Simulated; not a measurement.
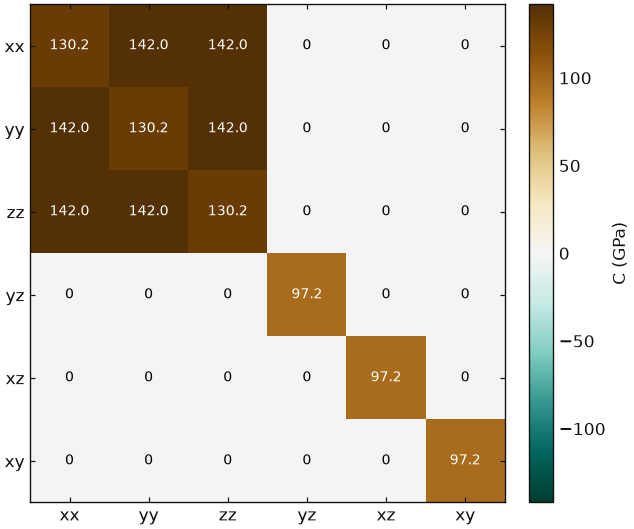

Computed with an electronic-structure code: elastic stress-strain coefficients at zero temperature from small strains of the given cell, Voigt order xx yy zz yz xz xy, Cartesian axes of the cell vectors; plane waves with PAW datasets, Γ-centred k mesh. Level: PBE, no spin polarisation.

wave cutoff 420 eV; k mesh 28×28×28; occupations Fermi–Dirac; smearing width 0.15 eV; ions relaxed; strain amplitude 0.005.

The given structure:
```yaml
crystal:
  lattice:
    - [-1.44278, 1.44278, 1.44278]
    - [1.44278, -1.44278, 1.44278]
    - [1.44278, 1.44278, -1.44278]
  atoms:
    - { symbol: Cu, position: [0.00000, 0.00000, 0.00000] }
```

Caption: Stiffness matrix in Voigt order for Cu, space group Im-3m (No. 229).

Its least eigenvalue is negative (−11.8 GPa), so the crystal is mechanically unstable: C11 is less than C12.

Caveats: metal sensitive to the k mesh.

Timing: the PBE elastic-constant run behind this took 5.6 min of wall time on one thread of Arm Neoverse N1, with a peak memory of 0.81 GiB. The host was shared with other jobs. The program was a development build.
